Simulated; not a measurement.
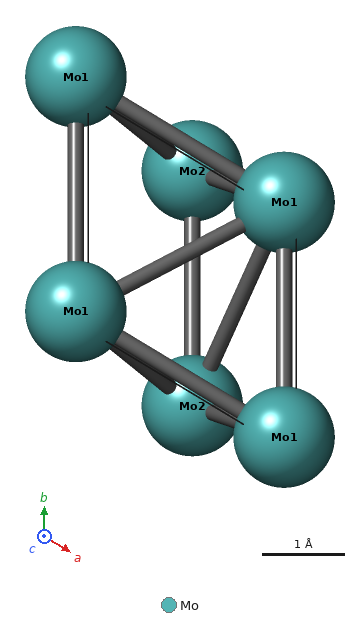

**Figure 1.** The input geometry of the first run (ball-and-stick view of the cell of the calculation, set on other vectors, along the c axis; atoms are numbered from 1 in the order of the input). Near neighbours in the crystal (not all of them lie inside the picture): Mo has 12 Mo at 2.74 to 3.22 Å.

**Mo: a changed input and its effect**

System: Mo (P-1, 2 atoms in the cell).
Method of the first run: DFT with PBE, PAW plane waves, no spin polarisation.

The structure is a deliberately distorted cell. Text and figures count atoms from 1; the logs count them from 0 in places.

## Input, the first run
```yaml
crystal:
  lattice:
    - [-2.122493, 4.226707, 2.060228]
    - [2.122937, -0.022448, 2.105567]
    - [2.102952, 2.104814, -0.002462]
  atoms:
    - { symbol: Mo, position: [0.941854, 0.891744, 0.999345] }
    - { symbol: Mo, position: [0.442292, 0.493763, 0.058031] }
kpoints:
  mp_grid: { grid: [4, 7, 7], shift: [0.5, 0.0, 0.0] }
magnetization:
  spin_polarized: false
scf:
  occupations: { method: gaussian, width: 0.0493 }
hamiltonian:
  pseudopotentials: { kind: paw }
  xc: pbe
basis:
  ecutwfc: 420
output:
  forces: true
  stress: true
  eigenvalues: true
  write_density: true
  write_potential: true
  elf: true
  volumetric_format: npy
```

Command:
```bash
dft run input.yaml --threads 1 --pin off --max-ram 2560MiB --backend cpu --events-out ev --progress --plain --runs-dir out
```

Hardware: 1 thread of an x86-64 CPU, shared host.

## Output, shortened to warnings, some set-up lines, iterations and results (the first run)
```
Basis set: ecut = 420 eV, 705 PW (Γ), exchange–correlation on 72×40×40 points (8 copies of the dense FFT grid, shifted against one another)
Symmetry: 2 space group operations
k-points: 98 of 196
Initial density: superposition of atomic densities (neutral atoms: chi_scale 0, normalization atom), corrected by the library's trained network
[...]
SCF iter   1: F=—  HF=-9910.712031 eV  |F-HF|=—  |Δ(HF+E_count)|=         —  Δρ=5.15e-3  dr2=6.63e-3  ethr=1.77e-3  ⟨swp⟩=5.3  Hψ=7872  notcnv=0
SCF iter   2: F=—  HF=-9910.711862 eV  |F-HF|=—  |Δ(HF+E_count)|=   1.69e-4  Δρ=2.93e-3  dr2=2.23e-3  ethr=2.37e-5  ⟨swp⟩=1.4  Hψ=2748  notcnv=0
SCF iter   3: F=—  HF=-9910.711742 eV  |F-HF|=—  |Δ(HF+E_count)|=   1.20e-4  Δρ=3.60e-4  dr2=3.31e-5  ethr=7.98e-6  ⟨swp⟩=2.0  Hψ=2358  notcnv=0
SCF iter   4: F=—  HF=-9910.711739 eV  |F-HF|=—  |Δ(HF+E_count)|=   3.49e-6  Δρ=8.16e-5  dr2=1.79e-6  ethr=1.18e-7  ⟨swp⟩=2.4  Hψ=3135  notcnv=0
SCF iter   5: F=—  HF=-9910.711739 eV  |F-HF|=—  |Δ(HF+E_count)|=   3.36e-7  Δρ=2.28e-5  dr2=1.12e-7  ethr=6.41e-9  ⟨swp⟩=2.9  Hψ=3086  notcnv=0
SCF iter   6: F=-9910.711739 eV  HF=-9910.711739 eV  |F-HF|=9.62e-10  |Δ(HF+E_count)|=   9.52e-9  Δρ=3.61e-6  dr2=4.19e-9  ethr=3.57e-10  ⟨swp⟩=7.2  Hψ=9540  notcnv=0
SCF 1 converged in 6 iterations: F = -9910.711739 eV  dr2 = 4.19e-9
SCF converged after 6 iterations
Free energy (F): -9910.711739 eV
Harris-Foulkes:  -9910.711739 eV  (|F-HF|=9.62e-10)
Internal energy: -9910.707087 eV  (E = F + TS)
E sigma→0 (E₀):  -9910.709413 eV
Entropy (-TS):   -0.004652 eV (-2.326 meV/atom)
Fermi energy:    16.749919 eV
--- Per-component energies (eV) ---
  E_band       = -216.507724
  E_kinetic    = 870.566817
  E_local      = -1839.196127  (includes V_loc(G=0)·N_el)
  E_nonlocal   = 285.395507
  E_hartree    = 602.643132
  E_xc         = -362.353080
  E_vxc        = -451.754335  (∫ρ·V_xc dr)
  E_paw        = -6401.771346  (= ΣΔE_a)
  E_vpaw       = -286.807539  (= ΣTr[D̂ρ^β])
  E_aug_tail   = 0.000086  (compensation charges beyond the density's cutoff)
  E_ewald      = -3065.992075
  E_smearing   = -0.004652  (= −TS)
  E_closure    = 0.000000  (closes the sum)
  Σ components = -9910.711739   (vs F -9910.711739, Δ=0.00e0)
--- Forces (eV/Å), atoms counted from 1 ---
  atom   1  Mo    -0.04090315    -0.14950978    -0.12768831
  atom   2  Mo     0.04090315     0.14950978     0.12768831
  max |Σ_I F_I| component: 0.00e0 eV/Å
--- Stress (GPa, compression-positive) ---
      -30.224970      -0.380464      -0.946982
       -0.380464     -22.560908      -1.946101
       -0.946981      -1.946101     -25.091236
  P = ⅓ Tr σ = -25.9590 GPa (-259.590 kbar)
```

The input of the second run differs as follows (lines with − go, lines with + come):
```diff
-  mp_grid: { grid: [4, 7, 7], shift: [0.5, 0.0, 0.0] }
+  mp_grid: { grid: [4, 7, 7], shift: [0.5, 0.5, 0.5] }
+  dispersion: d4
-  write_density: true
-  write_potential: true
-  elf: true
-  volumetric_format: npy
```

Predict how the results change.

The total energies belong to different models, so their difference says nothing on which is more stable or more accurate. The pressure goes from −25.96 to −29.89 GPa. The largest force goes from 0.201 to 0.174 eV/Å. The number of SCF iterations is the same.

## Output, shortened to warnings, some set-up lines, iterations and results (the second run)
```
Basis set: ecut = 420 eV, 705 PW (Γ), exchange–correlation on 72×40×40 points (8 copies of the dense FFT grid, shifted against one another)
Symmetry: 2 space group operations
k-points: 98 of 196
Initial density: superposition of atomic densities (neutral atoms: chi_scale 0, normalization atom), corrected by the library's trained network
[...]
SCF iter   1: F=—  HF=-9911.750881 eV  |F-HF|=—  |Δ(HF+E_count)|=         —  Δρ=4.20e-3  dr2=3.74e-3  ethr=1.77e-3  ⟨swp⟩=5.2  Hψ=7882  notcnv=0
SCF iter   2: F=—  HF=-9911.751316 eV  |F-HF|=—  |Δ(HF+E_count)|=   4.35e-4  Δρ=2.41e-3  dr2=1.33e-3  ethr=1.34e-5  ⟨swp⟩=1.4  Hψ=2748  notcnv=0
SCF iter   3: F=—  HF=-9911.751391 eV  |F-HF|=—  |Δ(HF+E_count)|=   7.58e-5  Δρ=2.98e-4  dr2=2.40e-5  ethr=4.74e-6  ⟨swp⟩=2.0  Hψ=2357  notcnv=0
SCF iter   4: F=—  HF=-9911.751390 eV  |F-HF|=—  |Δ(HF+E_count)|=   1.45e-6  Δρ=7.52e-5  dr2=1.62e-6  ethr=8.57e-8  ⟨swp⟩=2.4  Hψ=3093  notcnv=0
SCF iter   5: F=—  HF=-9911.751390 eV  |F-HF|=—  |Δ(HF+E_count)|=   3.04e-7  Δρ=2.30e-5  dr2=1.15e-7  ethr=5.77e-9  ⟨swp⟩=3.0  Hψ=3031  notcnv=0
SCF iter   6: F=-9911.751390 eV  HF=-9911.751390 eV  |F-HF|=5.75e-10  |Δ(HF+E_count)|=   3.89e-9  Δρ=3.64e-6  dr2=3.94e-9  ethr=3.57e-10  ⟨swp⟩=4.1  Hψ=5346  notcnv=0
SCF 1 converged in 6 iterations: F = -9911.751390 eV  dr2 = 3.94e-9
SCF converged after 6 iterations
Free energy (F): -9911.751390 eV
Harris-Foulkes:  -9911.751390 eV  (|F-HF|=5.75e-10)
Internal energy: -9911.747671 eV  (E = F + TS)
E sigma→0 (E₀):  -9911.749531 eV
Entropy (-TS):   -0.003718 eV (-1.859 meV/atom)
Fermi energy:    16.752853 eV
--- Per-component energies (eV) ---
  E_band       = -216.961002
  E_kinetic    = 870.349182
  E_local      = -1838.422773  (includes V_loc(G=0)·N_el)
  E_nonlocal   = 285.231892
  E_hartree    = 602.169961
  E_xc         = -362.341540
  E_vxc        = -451.737262  (∫ρ·V_xc dr)
  E_paw        = -6401.713491  (= ΣΔE_a)
  E_vpaw       = -286.723872  (= ΣTr[D̂ρ^β])
  E_aug_tail   = 0.000086  (compensation charges beyond the density's cutoff)
  E_ewald      = -3065.992075
  E_disp       = -1.028912  (pairwise vdW)
  E_smearing   = -0.003718  (= −TS)
  E_closure    = -0.000000  (closes the sum)
  Σ components = -9911.751390   (vs F -9911.751390, Δ=0.00e0)
--- Forces (eV/Å), atoms counted from 1 ---
  atom   1  Mo     0.01148403    -0.13525643    -0.10855673
  atom   2  Mo    -0.01148403     0.13525643     0.10855673
  max |Σ_I F_I| component: 0.00e0 eV/Å
--- Stress (GPa, compression-positive) ---
      -33.167267       0.281881       0.376505
        0.281882     -26.906398      -0.900083
        0.376506      -0.900082     -29.581633
  P = ⅓ Tr σ = -29.8851 GPa (-298.851 kbar)
```

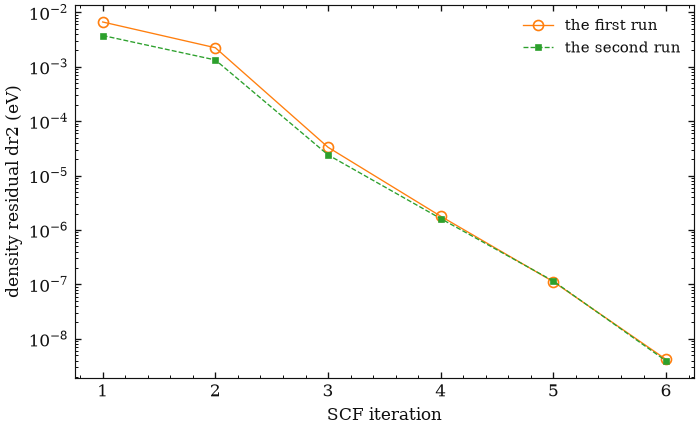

**Figure 2.** Convergence of the two runs: density residual dr2 against the SCF iteration. The first run takes 6 iterations in all, and the second run takes 6.

## The two runs side by side

| quantity | the first run | the second run |
| --- | --- | --- |
| outcome | converged | converged |
| free energy per atom (eV) | −4955.3559 | −4955.8757 |
| energy per atom, smearing taken to zero (eV) | −4955.3547 | −4955.8748 |
| pressure (GPa) | −25.96 | −29.89 |
| largest force (eV/Å) | 0.201 | 0.174 |
| SCF iterations | 6 | 6 |
| irreducible k-points | 98 | 98 |
| plane waves at Γ | 705 | 705 |
| wall time (shared host) | 4.2 s | 3.4 s |

For the first run: The cell is under a tension of 26 GPa at this level, so it is not at its volume of zero pressure. For the second run: The cell is under a tension of 30 GPa at this level, so it is not at its volume of zero pressure.
